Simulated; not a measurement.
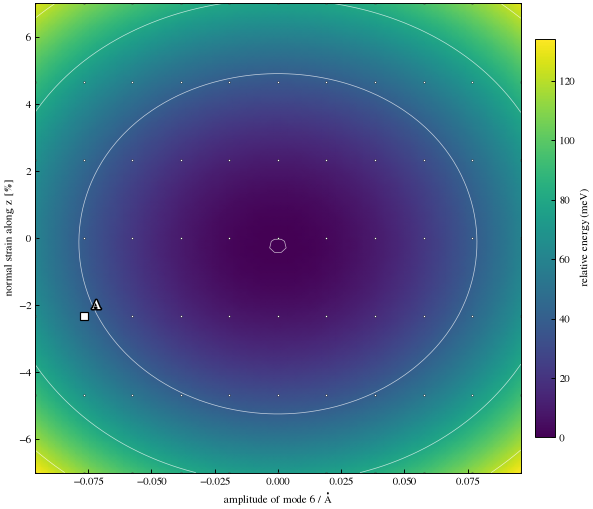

YbSn (P4/mmm, No. 123; 2 atoms in the cell). The energy is mapped over a normal mode and a strain (zone-centre modes of the 2-atom cell of this scan) (x along [1 0 0], y along [0 1 0], z along [0 0 1] of the conventional cell). Coordinates scanned: (1) amplitude of mode 6 (133 cm⁻¹), largest displacement in the unstrained cell; (2) normal strain along z. Nothing is relaxed (the pattern is fixed in fractional coordinates). Grid: 11 × 7 points; 42 points were computed and 35 follow by symmetry. Points are written as (first, second). All energies are given in meV per cell relative to the lowest grid point. Computed with DFT PBEsol, scalar-relativistic, plane waves, PAW. Settings: cutoff 420 eV, k-mesh 14×14×10 in the order of the run's cell vectors, gaussian smearing 0.15 eV, no spin polarisation.

The picture shows a smooth colour map with a few white contour lines, dots at the grid points, the point A. Between grid points the surface is interpolated.

Is A at rest? If not, where is it pushed?

A, at (−0.077 Å, −2.33 %), is not a stationary point. The computed force is 1000 meV for each Å towards larger values of the first coordinate and 6.7 meV for each 1 % towards larger values of normal strain along z.

Run time: the run behind this (2 atoms in its input) took 6.5 min of wall time on 2 threads of Intel Xeon at 2.6 GHz (Ice Lake). Launch command: `dft run input.yaml --threads 2 --pin off --max-ram 5120MiB --backend cpu --events-out ev --progress --plain --runs-dir out`. The host was shared with other jobs. The program was a development build.
